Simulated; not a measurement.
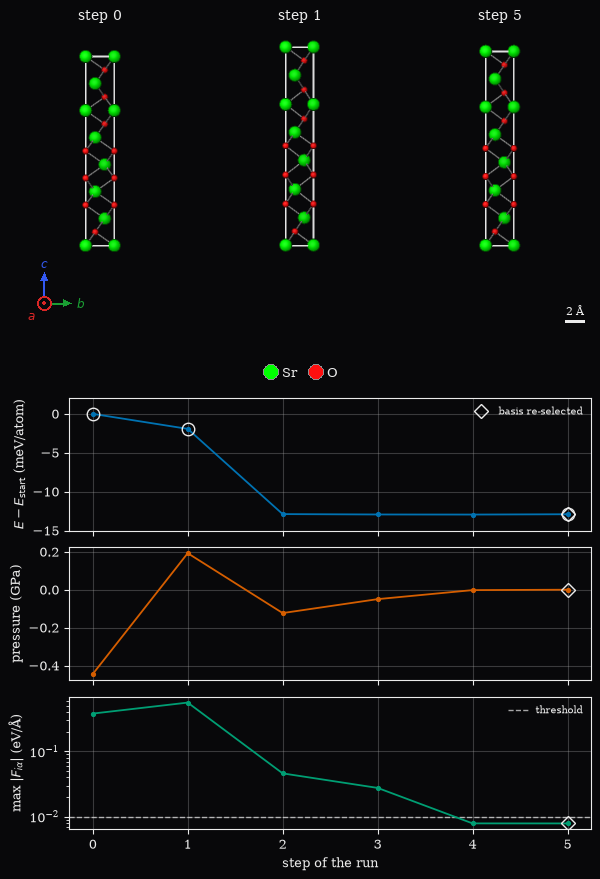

Frames of a relaxation of solid SrO (a generated structure, set up in P-3m1), marked on the history of the run. The picture is a ball-and-stick view of the cell of the calculation, seen along the a axis.

Case: stacking ABCBCAC.

Method: DFT r2SCAN, scalar-relativistic, plane waves, PAW. Settings: plane-wave cutoff 500 eV; k-point mesh 6 × 6 × 2; occupations gaussian; smearing width 0.02 eV; no spin polarisation; cell and atoms relaxed; force threshold 0.01 eV/Å; at most 45 steps.

Q: Describe the path.

A: The largest moves relative to the cell, 0.049 Å, are those of O atoms. Largest moves by element: O 0.049 Å, Sr 0.029 Å. The drawn cell changes as follows: a = b 3.649 → 3.588 Å (−1.7 %), c 20.853 → 21.407 Å (+2.7 %); the volume changes by −0.7 %. Near-neighbour distances that change, for instance: Sr–Sr 3.649 → 3.588 Å, O–Sr 2.580 → 2.560 Å, O–Sr 2.580 → 2.585 Å. Among the angles between lasting bonds that change: O–Sr–O 70.5° → 73.5°, Sr–O–Sr 90.0° → 87.9°, Sr–O–Sr 90.0° → 92.1°. The space group stays P-3m1 (No. 164). The energy falls by 12.9 meV per atom in 4 accepted moves (5 points after the start). The largest force component goes from 0.38 to 0.0078 eV/Å. The pressure goes from −0.44 to 0.00 GPa. The SCF was repeated once at an unchanged geometry on a basis and grid sized afresh for the cell, which shifted the energy by less than 0.05 meV per atom at most. Energy changes below include the shifts from bases selected anew. From step 0 to 1: O atoms move most (0.10 Å), volume −1.1 %, energy −1.9 meV per atom. From step 1 to 5: O atoms move most (0.05 Å), volume +0.3 %, energy −11.0 meV per atom.

| step | E − E(0), meV/atom | largest force component, eV/Å | pressure, GPa | volume, Å³/atom | note |
| --- | --- | --- | --- | --- | --- |
| 0 | 0.00 | 0.3820 | -0.44 | 17.173 |  |
| 1 | -1.93 | 0.5635 | 0.19 | 16.992 |  |
| 2 | -12.88 | 0.0461 | -0.12 | 17.077 |  |
| 3 | -12.92 | 0.0276 | -0.05 | 17.061 |  |
| 4 | -12.93 | 0.0079 | 0.00 | 17.051 |  |
| 5 | -12.89 | 0.0078 | 0.00 | 17.051 | same geometry, new basis |

Timing: the r2SCAN cell relaxation behind this (14 atoms in its input) took 1.9 min on one thread of Intel Xeon 6975P-C (Granite Rapids), with a peak memory of 1.1 GiB. Launch command: `dft run input.yaml --threads 1 --pin off --max-ram 2560MiB --backend cpu --events-out ev --progress --plain --runs-dir out`. The host was shared with other jobs. The program was a development build.
